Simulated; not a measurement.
# Single-point calculation, with input and output: ZrSe2

ZrSe2 (P-3m1, 3 atoms in the cell), computed with independent-particle optics of PBE bands, plane waves, PAW, no spin polarisation.

The structure was built on a prototype by a generator. The geometry comes from this level: r2scan-rvv10.

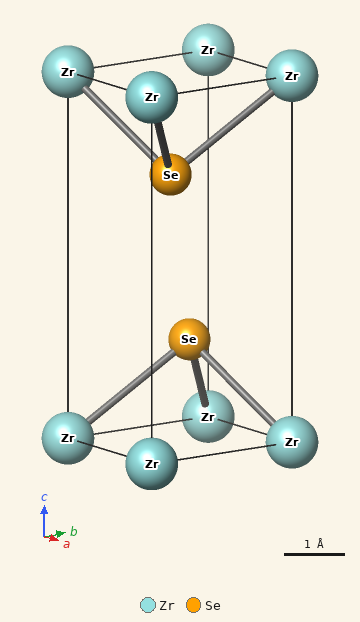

**Figure 1.** The structure (ball-and-stick view of the cell of the calculation, seen slightly off an axis). An atom can appear more than once, as a periodic image. Near neighbours in the periodic cell (some may lie outside the picture): Zr has 6 Se at 2.69 Å; Se has 3 Zr at 2.69 Å.

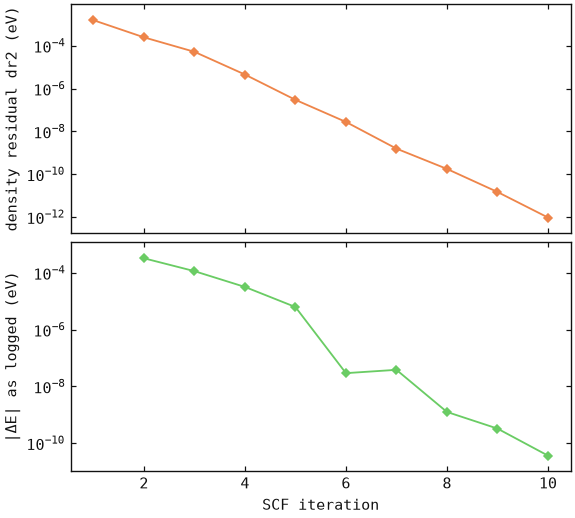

**Figure 2.** Convergence of the self-consistent field: density residual dr2 and size of the energy change against the SCF iteration. The residual falls at every step.

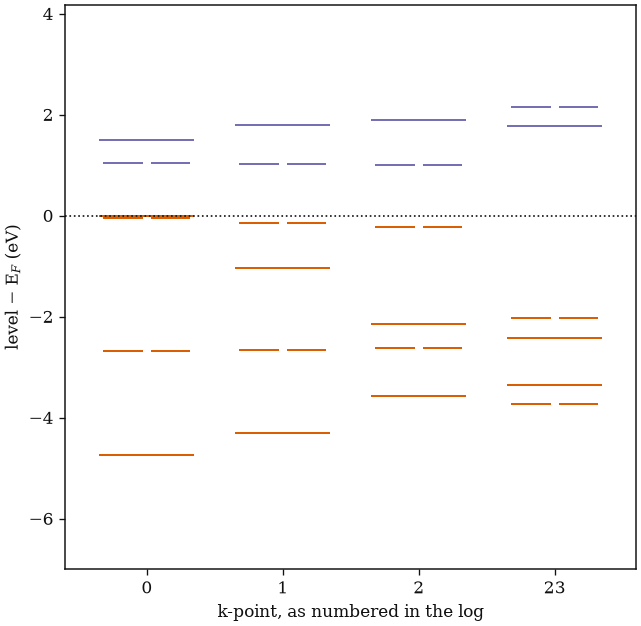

**Figure 3.** Kohn–Sham levels near the Fermi level (dotted) at the few k-points that the log prints; levels within 0.02 eV of each other stand side by side. Among these points the highest filled and lowest empty levels are 1.01 eV apart; the gap on the full mesh, 0.30 eV, has an edge at a point that isn't printed.

These pictures come from the run below.

### Input file
```yaml
crystal:
  lattice:
    - [3.7881123196, 0.0, 0.0]
    - [-1.8940561598, 3.2806015011, 0.0]
    - [0.0, 0.0, 6.1800627021]
  atoms:
    - { symbol: Zr, position: [0.0, 0.0, 0.0] }
    - { symbol: Se, position: [0.3333333333, 0.6666666667, 0.2538098226] }
    - { symbol: Se, position: [0.6666666667, 0.3333333333, 0.7461901774] }
kpoints:
  mp_grid: { grid: [6, 6, 4] }
hamiltonian:
  xc: pbe
scf:
  occupations: { method: fixed }
output:
  optics:
    e_range: [0, 12]
    de: 0.05
    sigma: 0.1
    bands: { spectra_wanted_up_to: 12 }
  write_density: true
  write_potential: true
  elf: true
  volumetric_format: npy
```

Run as:
```bash
dft run input.yaml --threads 4 --pin off --max-ram 3686MiB --backend cpu --events-out ev --progress --plain --runs-dir out
```

### What the program printed
```
Engine: dft, aarch64-unknown-linux-gnu
Pseudopotentials: kind: paw
Pseudopotential: Zr, paw, valence charge 12, recommended cutoff 420 eV (normal), Zr.paw
Pseudopotential: Se, paw, valence charge 16, recommended cutoff 420 eV (normal), Se.paw
Functional definition: PBE
  parameter kappa = 0.804
  parameter beta = 0.06672455060314922
  exchange = pbe_x(kappa = kappa, mu = beta*pi^2/3)
  correlation = pbe_c(beta = beta)
Crystal: 3 atoms, lattice volume = 76.801 Å³
Basis set: ecut = 420 eV, 1521 PW (Γ)
Bands: 27, of which v1, the nominal top of the filled ones, is band 22 counted from 1 (21 counted from 0)
Symmetry: 12 space group operations
Space group: P-3m1 (ITA 164), of the structure as read, at distance tolerance 4.3e-5 Å
k-points: 24 of 144
Non-local potential: Zr, projectors of the file, l = 0: 3, l = 1: 2, l = 2: 2, l = 3: 2
Non-local potential: Se, projectors of the file, l = 0: 2, l = 1: 2, l = 2: 3, l = 3: 1
PAW form: soft (Blöchl's): semilocal exchange-correlation on the pseudo side does not see the compensation charge
PAW one-centre angular grid: Zr, 590 points (default); XC on 64 Gauss nodes
PAW one-centre angular grid: Se, 590 points (default); XC on 64 Gauss nodes
Initial density: superposition of atomic densities (neutral atoms: chi_scale 0, normalization atom), corrected by the library's trained network
Initial wavefunctions: pseudopotential atomic-orbital guess
Functional: x = pbe(κ = 0.804, μ = 0.2195149727645171), c = pbe(β = 0.06672455060314922)
SCF iter   1: F=—  HF=-15126.026706 eV  |F-HF|=—  |Δ(HF+E_count)|=         —  Δρ=1.31e-3  dr2=1.59e-3  ethr=1.77e-3  ⟨swp⟩=4.0  Hψ=2329  notcnv=0  defer=38
preconditioner: auto → Resta (q_TF=auto, 2.486 Å⁻¹)  ε∞=5.6  [insulator: Δε(μ)=0.314 eV  Ē_g=7.881 eV  n_scr=22 (ndim 8)  ℏωp=16.9 eV  f_vac=0.059  ε∞_Penn≈5.6]
SCF iter   2: F=—  HF=-15126.026376 eV  |F-HF|=—  |Δ(HF+E_count)|=   3.30e-4  Δρ=6.57e-4  dr2=2.51e-4  ethr=3.61e-6  ⟨swp⟩=2.0  Hψ=1419  notcnv=0  defer=69
SCF iter   3: F=—  HF=-15126.026492 eV  |F-HF|=—  |Δ(HF+E_count)|=   1.16e-4  Δρ=2.64e-4  dr2=5.28e-5  ethr=5.69e-7  ⟨swp⟩=2.0  Hψ=1155  notcnv=0  defer=63
SCF iter   4: F=—  HF=-15126.026524 eV  |F-HF|=—  |Δ(HF+E_count)|=   3.22e-5  Δρ=8.32e-5  dr2=4.58e-6  ethr=1.20e-7  ⟨swp⟩=2.0  Hψ=816  notcnv=0  defer=26
SCF iter   5: F=—  HF=-15126.026530 eV  |F-HF|=—  |Δ(HF+E_count)|=   6.31e-6  Δρ=1.78e-5  dr2=3.01e-7  ethr=1.04e-8  ⟨swp⟩=2.0  Hψ=803  notcnv=0  defer=24
SCF iter   6: F=—  HF=-15126.026530 eV  |F-HF|=—  |Δ(HF+E_count)|=   2.94e-8  Δρ=6.35e-6  dr2=2.79e-8  ethr=6.83e-10  ⟨swp⟩=2.2  Hψ=857  notcnv=0  defer=24
SCF iter   7: F=—  HF=-15126.026530 eV  |F-HF|=—  |Δ(HF+E_count)|=   3.85e-8  Δρ=1.35e-6  dr2=1.58e-9  ethr=6.35e-11  ⟨swp⟩=2.0  Hψ=1128  notcnv=0  defer=24
SCF iter   8: F=—  HF=-15126.026530 eV  |F-HF|=—  |Δ(HF+E_count)|=   1.26e-9  Δρ=3.94e-7  dr2=1.78e-10  ethr=3.60e-12  ⟨swp⟩=2.0  Hψ=1128  notcnv=0  defer=24
SCF iter   9: F=—  HF=-15126.026530 eV  |F-HF|=—  |Δ(HF+E_count)|=  3.27e-10  Δρ=1.11e-7  dr2=1.49e-11  ethr=1.00e-12  ⟨swp⟩=3.0  Hψ=1078  notcnv=0  defer=24
SCF iter  10: F=-15126.026530 eV  HF=-15126.026530 eV  |F-HF|=5.46e-12  |Δ(HF+E_count)|=  3.64e-11  Δρ=2.57e-8  dr2=9.53e-13  ethr=1.00e-12  ⟨swp⟩=8.0  Hψ=1858  notcnv=0
SCF 1 converged in 10 iterations: F = -15126.026530 eV  dr2 = 9.53e-13
  greatest PAW one-centre occupation: 1.000 electrons in one spin orbital (limit 2), on the Se atom at site 2 (counted from 0), in its partial waves of l = 2
NSCF: frozen V_eff on 24 k-points
Optics k sum: 0 of 24 k-points
Optics k sum: 2 of 24 k-points
Optics k sum: 3 of 24 k-points
Optics k sum: 4 of 24 k-points
Optics k sum: 5 of 24 k-points
Optics k sum: 6 of 24 k-points
Optics k sum: 8 of 24 k-points
Optics k sum: 9 of 24 k-points
Optics k sum: 10 of 24 k-points
Optics k sum: 11 of 24 k-points
Optics k sum: 12 of 24 k-points
Optics k sum: 14 of 24 k-points
Optics k sum: 15 of 24 k-points
Optics k sum: 16 of 24 k-points
Optics k sum: 17 of 24 k-points
Optics k sum: 18 of 24 k-points
Optics k sum: 20 of 24 k-points
Optics k sum: 21 of 24 k-points
Optics k sum: 22 of 24 k-points
Optics k sum: 23 of 24 k-points
Optics k sum: 24 of 24 k-points
Optics k sum: 0 of 24 k-points
Optics k sum: 2 of 24 k-points
Optics k sum: 3 of 24 k-points
Optics k sum: 4 of 24 k-points
Optics k sum: 5 of 24 k-points
Optics k sum: 6 of 24 k-points
Optics k sum: 8 of 24 k-points
Optics k sum: 9 of 24 k-points
Optics k sum: 10 of 24 k-points
Optics k sum: 11 of 24 k-points
Optics k sum: 12 of 24 k-points
Optics k sum: 14 of 24 k-points
Optics k sum: 15 of 24 k-points
Optics k sum: 16 of 24 k-points
Optics k sum: 17 of 24 k-points
Optics k sum: 18 of 24 k-points
Optics k sum: 20 of 24 k-points
Optics k sum: 21 of 24 k-points
Optics k sum: 22 of 24 k-points
Optics k sum: 23 of 24 k-points
Optics k sum: 24 of 24 k-points
output.optics: what the bands over the 44 summed would add to eps1, eps2 and the energy-loss function is held between a lower and an upper bound (6 Lanczos steps). eps1, eps2 and their loss function (loss_summed_bands) are given on every row as the summed bands alone make them. Along an axis, on a row where the two bounds hold the loss function to about 1 % of the greater of itself and 0.5 % of |1/eps|, its cell (loss_completed) is given, with the completed eps1 and eps2 that it is formed of (a cell that is left empty reads nan in the table and null in the record). The two bounds hold it so along every axis on all 241 rows up to 12.000 eV. The run works to bound the rows up to 12.000 eV and no higher ones: a peak of the loss function over that energy may be left empty with no warning. To have the run work for it, set output.optics.bands.spectra_wanted_up_to to a higher energy. perfect_screening_sum, loss_f_sum_n_eff and, beside carriers, perfect_screening_limit are those of loss_summed_bands: over the bounded function the two sums would run over rows that are not all bounded, and lack what the bands left out lay past the top of the energy grid. Bounded is said of the bands left out alone, which are those that the basis at basis.ecutwfc holds: it says nothing of that cutoff, of the k-point mesh, of what the sum inside its cells errs by (eps2_relative_error), of the factors of all_electron_strengths, nor of how far the SCF is converged. The bands left out are taken at the k-points, and what their mean over the points' cells stands off that by is in neither bound: the run's estimate of it, which the test of a row counts in, is 0.04 % of |eps| at the most among the values given; where the mean stood off by over 0.5 % the points' spread read 0.1 to 3 times that
SCF converged after 10 iterations
Free energy (F): -15126.026530 eV
Harris-Foulkes:  -15126.026530 eV  (|F-HF|=5.46e-12)
Internal energy: -15126.026530 eV  (E = F + TS)
E sigma→0 (E₀):  -15126.026530 eV
Fermi energy:    8.839086 eV
--- Per-component energies (eV) ---
  E_band       = -892.961110
  E_kinetic    = 570.367081
  E_local      = -5837.144711  (includes V_loc(G=0)·N_el)
  E_nonlocal   = -1114.127747
  E_hartree    = 2758.481160
  E_xc         = -371.262897
  E_vxc        = -388.752439  (∫ρ·V_xc dr)
  E_paw        = -6775.242782  (= ΣΔE_a)
  E_vpaw       = 359.735570  (= ΣTr[D̂ρ^β])
  E_aug_tail   = -0.001168  (compensation charges beyond the density's cutoff)
  E_ewald      = -4357.095467
  E_smearing   = -0.000000  (= −TS)
  E_closure    = -0.000000  (closes the sum)
  Σ components = -15126.026530   (vs F -15126.026530, Δ=0.00e0)
--- Band table (eV; the first three rows and the last of 24) ---
  k-point 0: bands = ["-40.6705", "-38.0734", "-38.0734", "-38.0732", "-38.0732", "-38.0691", "-38.0689", "-38.0644", "-38.0644", "-38.0644", "-38.0644", "-18.7192", "-18.6046", "-18.6046", "-4.3955", "-3.1411", "4.1023", "6.1586", "6.1586", "8.7938", "8.7938", "8.8391", "9.8770", "9.8770", "10.3267", "13.0633", "13.0633"]
  k-point 1: bands = ["-40.6705", "-38.0735", "-38.0735", "-38.0732", "-38.0732", "-38.0691", "-38.0689", "-38.0645", "-38.0645", "-38.0643", "-38.0643", "-18.7194", "-18.6046", "-18.6046", "-4.2792", "-3.3173", "4.5411", "6.1842", "6.1842", "7.7914", "8.7010", "8.7010", "9.8629", "9.8629", "10.6258", "13.2654", "13.2654"]
  k-point 2: bands = ["-40.6705", "-38.0735", "-38.0735", "-38.0731", "-38.0731", "-38.0690", "-38.0690", "-38.0645", "-38.0645", "-38.0643", "-38.0643", "-18.7195", "-18.6046", "-18.6046", "-4.1016", "-3.5521", "5.2647", "6.2109", "6.2109", "6.6975", "8.6113", "8.6113", "9.8482", "9.8482", "10.7319", "13.4798", "13.4798"]
  k-point 23: bands = ["-40.6591", "-38.0735", "-38.0734", "-38.0734", "-38.0704", "-38.0686", "-38.0686", "-38.0641", "-38.0641", "-38.0641", "-38.0639", "-18.7319", "-18.7319", "-18.6688", "-3.1923", "-3.1923", "5.1024", "5.1024", "5.4878", "6.4128", "6.8010", "6.8010", "10.6153", "10.9830", "10.9830", "13.6959", "13.6959"]
```

### File rho_z.tsv
```
# z_ang	rho[e/angstrom^3]
# format = dft-planar-average/11
# lattice	3.788112320	0.000000000	0.000000000
# lattice	-1.894056160	3.280601501	0.000000000
# lattice	0.000000000	0.000000000	6.180062702
# sites	3
# site	40	0.000000000	0.000000000	0.000000000
# site	34	0.000000000	2.187067667	1.568560618
# site	34	1.894056160	1.093533834	4.611502084
0.000000	7.073067e-1
0.137335	6.999544e-1
0.274669	6.674902e-1
0.412004	5.964829e-1
0.549339	5.013023e-1
0.686674	4.165432e-1
0.824008	3.751431e-1
0.961343	4.059188e-1
1.098678	5.449229e-1
1.236013	8.373436e-1
1.373347	1.252238e0
1.510682	1.569003e0
1.648017	1.525332e0
1.785351	1.150651e0
1.922686	7.230270e-1
2.060021	4.285734e-1
2.197356	2.678572e-1
2.334690	1.826523e-1
2.472025	1.312305e-1
2.609360	9.433340e-2
2.746695	6.861926e-2
2.884029	5.281353e-2
3.021364	4.530218e-2
3.158699	4.530218e-2
3.296033	5.281353e-2
3.433368	6.861926e-2
3.570703	9.433340e-2
3.708038	1.312305e-1
3.845372	1.826523e-1
3.982707	2.678572e-1
4.120042	4.285734e-1
4.257377	7.230270e-1
4.394711	1.150651e0
4.532046	1.525332e0
4.669381	1.569003e0
4.806715	1.252238e0
4.944050	8.373436e-1
5.081385	5.449229e-1
5.218720	4.059188e-1
5.356054	3.751431e-1
5.493389	4.165432e-1
5.630724	5.013023e-1
5.768059	5.964829e-1
5.905393	6.674902e-1
6.042728	6.999544e-1
```

### File v_z.tsv
```
# z_ang	v_es[eV]	v_tot[eV]
# format = dft-planar-average/11
# xc	pbe
# density_cutoff_ev	1680
# datasets	Zr=:simpson_from_first_knot:soft	Se=:simpson_from_first_knot:soft
# lattice	3.788112320	0.000000000	0.000000000
# lattice	-1.894056160	3.280601501	0.000000000
# lattice	0.000000000	0.000000000	6.180062702
# sites	3
# site	40	0.000000000	0.000000000	0.000000000
# site	34	0.000000000	2.187067667	1.568560618
# site	34	1.894056160	1.093533834	4.611502084
0.000000	-3.950067e0	-1.561480e1
0.137335	-3.535313e0	-1.517952e1
0.274669	-2.368957e0	-1.393320e1
0.412004	-6.705315e-1	-1.208022e1
0.549339	1.185239e0	-1.000653e1
0.686674	2.640431e0	-8.320529e0
0.824008	3.495980e0	-7.274371e0
0.961343	4.048308e0	-6.630462e0
1.098678	4.591294e0	-6.154159e0
1.236013	5.138092e0	-5.780690e0
1.373347	5.627148e0	-5.444474e0
1.510682	6.049684e0	-5.033235e0
1.648017	6.426898e0	-4.467024e0
1.785351	6.797802e0	-3.710569e0
1.922686	7.221652e0	-2.732112e0
2.060021	7.791005e0	-1.504848e0
2.197356	8.669413e0	6.371413e-2
2.334690	9.945703e0	2.039314e0
2.472025	1.135670e1	4.149583e0
2.609360	1.241064e1	5.870387e0
2.746695	1.300993e1	7.046243e0
2.884029	1.334911e1	7.798461e0
3.021364	1.350579e1	8.167507e0
3.158699	1.350579e1	8.167507e0
3.296033	1.334911e1	7.798461e0
3.433368	1.300993e1	7.046243e0
3.570703	1.241064e1	5.870387e0
3.708038	1.135670e1	4.149583e0
3.845372	9.945703e0	2.039314e0
3.982707	8.669413e0	6.371413e-2
4.120042	7.791005e0	-1.504848e0
4.257377	7.221652e0	-2.732112e0
4.394711	6.797802e0	-3.710569e0
4.532046	6.426898e0	-4.467024e0
4.669381	6.049684e0	-5.033235e0
4.806715	5.627148e0	-5.444474e0
4.944050	5.138092e0	-5.780690e0
5.081385	4.591294e0	-6.154159e0
5.218720	4.048308e0	-6.630462e0
5.356054	3.495980e0	-7.274371e0
5.493389	2.640431e0	-8.320529e0
5.630724	1.185239e0	-1.000653e1
5.768059	-6.705315e-1	-1.208022e1
5.905393	-2.368957e0	-1.393320e1
6.042728	-3.535313e0	-1.517952e1
```

### File optics_head.txt
```
# E[eV]	eps2_xx	eps2_yy	eps2_zz	eps2_xy	eps2_xz	eps2_yz	eps1_xx	eps1_yy	eps1_zz	eps1_xy	eps1_xz	eps1_yz	loss_summed_bands_xx	loss_summed_bands_yy	loss_summed_bands_zz	eps1_completed_xx	eps1_completed_yy	eps1_completed_zz	eps2_completed_xx	eps2_completed_yy	eps2_completed_zz	loss_completed_xx	loss_co
# format = dft-optics/6
# eps_inf(xx yy zz) = 16.715443 16.715443 10.863724
# eps_inf_bands = all
# eps_inf_summed_bands(xx yy zz) = 16.666110 16.666110 10.815596
# eps_inf_completed(xx yy zz) = 16.715443 16.715443 10.863724
# k_sum = mesh_cells
# eps2_relative_error = 0.0018
# eps_inf_relative_error = 0.0039
# f_sum_n_eff(xx yy zz) = 21.695733 21.695733 21.712114 of n_electrons = 44.000000
# f_sum_n_eff_momentum_only(xx yy zz) = 20.710249 20.710249 20.731512
# loss_f_sum_n_eff(xx yy zz) = 21.697842 21.697842 21.712544
# perfect_screening_sum(xx yy zz) = 0.939998 0.939998 0.907541
# perfect_screening_sum_on_rows(xx yy zz) = 0.932787 0.932787 0.895393
# the maxima of the summed bands' own loss function (the loss_summed_bands columns) are measured between the rows too: peak_sampling_summed_bands says what part of their heights the rows count for, and missed_extrema_summed_bands lists those of which they count for under four fifths, the half width
# peak_sampling_summed_bands_xx(least_part_sampled least_sampled_at_ev n_extrema n_missed) = 9.966859e-1 6.634114538988827 14 0
# peak_sampling_summed_bands_yy(least_part_sampled least_sampled_at_ev n_extrema n_missed) = 9.966859e-1 6.634114538988827 14 0
# peak_sampling_summed_bands_zz(least_part_sampled least_sampled_at_ev n_extrema n_missed) = 9.978019e-1 6.627197517946344 10 0
# peak_sampling_completed and missed_extrema_completed say the same of the loss function that is bounded in the bands left out (the loss_completed columns), of its maxima between two points that are bounded alone
# peak_sampling_completed_xx(least_part_sampled least_sampled_at_ev n_extrema n_missed) = 9.962216e-1 6.633029868776004 14 0
# peak_sampling_completed_yy(least_part_sampled least_sampled_at_ev n_extrema n_missed) = 9.962216e-1 6.633029868776003 14 0
# peak_sampling_completed_zz(least_part_sampled least_sampled_at_ev n_extrema n_missed) = 9.974179e-1 6.625372221436395 10 0
# n_bands = 44
# n_bands_set_by = photon_energy
# the loss_summed_bands columns' heights are not shown to be converged in n_bands (drawn for output.optics.bands)
# valid_up_to_ev = 18.142348
# loss_band_truncation_warned_of = loss_summed_bands_xx loss_summed_bands_yy loss_summed_bands_zz
# least_direct_gap_ev = 1.037931e0 at k(fractional) = 0.000000 0.000000 0.000000, k_point = 0, channel = 0, bands = 21 22 (counted from 0)
# evaluated_top_ev = 71.000000
# all_electron_strengths = true
# band_completion = completed
# the eps1, eps2 and loss_summed_bands columns, and eps_inf_summed_bands or eps1_interband_at_0, are the summed bands' own on every row. eps_inf is eps_inf_completed where that is given along all three axes. loss_summed_bands is the loss function of that eps1 and eps2 (beside carriers the total's).
# response = whole
# tolerance = 0.01
# method = lanczos_chains
# lanczos_steps = 6
# chains_run = together
# ended_by = wanted_rows_settled
# boundable_up_to_ev = 18.142343
# wanted_up_to_ev = 12.000000
# the run works to bound the rows up to wanted_up_to_ev and no higher ones, so that a peak of the completed columns over that energy may read nan with no warning: a higher spectra_wanted_up_to under output.optics.bands (a deck at auto types it in the place of auto) has the run work for it too
# change_inside_cells = 0.0004 (estimated)
# the bands left out are taken at the k-points, and what their mean over the points' cells stands off that by is in neither bound: this much, as a part of |eps| at the most among the values given, which the test of a row counts in (under method = linear_solves it holds an estimate of how far a sum a
# bound_at_0(xx yy zz) = bounded bounded bounded
# rows_by_bound_xx(bounded bounds_too_wide limited_by_band_error limited_by_mesh_spread above_boundable_range not_finite) = 241 0 0 0 0 0
# rows_by_bound_yy(bounded bounds_too_wide limited_by_band_error limited_by_mesh_spread above_boundable_range not_finite) = 241 0 0 0 0 0
# rows_by_bound_zz(bounded bounds_too_wide limited_by_band_error limited_by_mesh_spread above_boundable_range not_finite) = 241 0 0 0 0 0
# bounded_ranges_ev_xx = 0.000000-12.000000
# bounded_ranges_ev_yy = 0.000000-12.000000
# bounded_ranges_ev_zz = 0.000000-12.000000
```

### Key numbers

| quantity | value |
| --- | --- |
| outcome | converged |
| space group (tolerance 0.01 Å) | P-3m1 (164) |
| electrons treated | 44 |
| free energy | −15126.0265 eV |
| Fermi energy | 8.839 eV |
| gap on the k-point mesh | 0.30 eV |
| hardware | 4 threads of Arm Neoverse V1, 24 GiB of memory available, shared host |
| wall time | 38 s (CPU time 2.5 min) |
| peak memory | 0.82 GiB |
